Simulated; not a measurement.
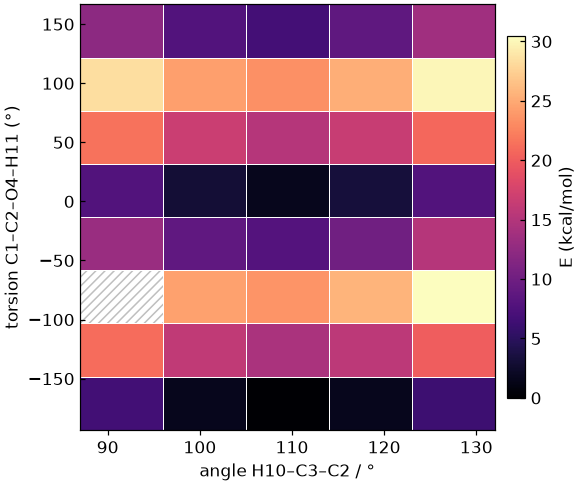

Energy landscape of C3H7O, SMILES CC(C)=[OH+], charge +1. Two internal coordinates are moved rigidly from the geometry relaxed at PBE0-D4/def2-TZVP, all others fixed. First axis: angle H10–C3–C2. Second axis: torsion C1–C2–O4–H11. The scan uses a 5 × 8 grid. At 1 point there is no value. Points are written as (first, second). All energies are given in kcal/mol relative to the lowest grid point. Computed with an electronic-structure code, RHF-CCSD(T), frozen core/def2-TZVPP.

The picture shows one coloured cell a grid point, hatched blanks where no value was computed. 

Q: Describe this landscape.

A: The lowest grid point is at (109.5°, −171°). Some other grid points that lie below all their computed neighbours, which need not make them true minima: (109.5°, 9°) (1.6 kcal/mol higher). The highest grid point, (127.5°, −81°), lies 30.4 kcal/mol above the lowest.

The values on the grid:

```tsv
torsion C1–C2–O4–H11 ↓, angle H10–C3–C2 →	91.5	100.5	109.5	118.5	127.5
144	12.2	7.8	6.7	8.7	13.6
99	28.4	24.3	23.3	25.3	29.9
54	21.4	16.7	15.1	16.5	20.7
9	7.8	3.0	1.6	3.2	7.8
−36	13.1	8.9	7.9	10.1	15.1
−81	–	24.5	23.5	25.6	30.4
−126	21.1	16.0	14.3	15.7	20.0
−171	6.6	1.6	0.0	1.6	6.2
```

Timing: 39 timed runs behind this (CCSD(T)/def2-TZVPP; inputs of 11 atoms) took 72 s to 3.4 min of wall time each (median 78 s), on 4 threads (processor not recorded). The program was a development build.
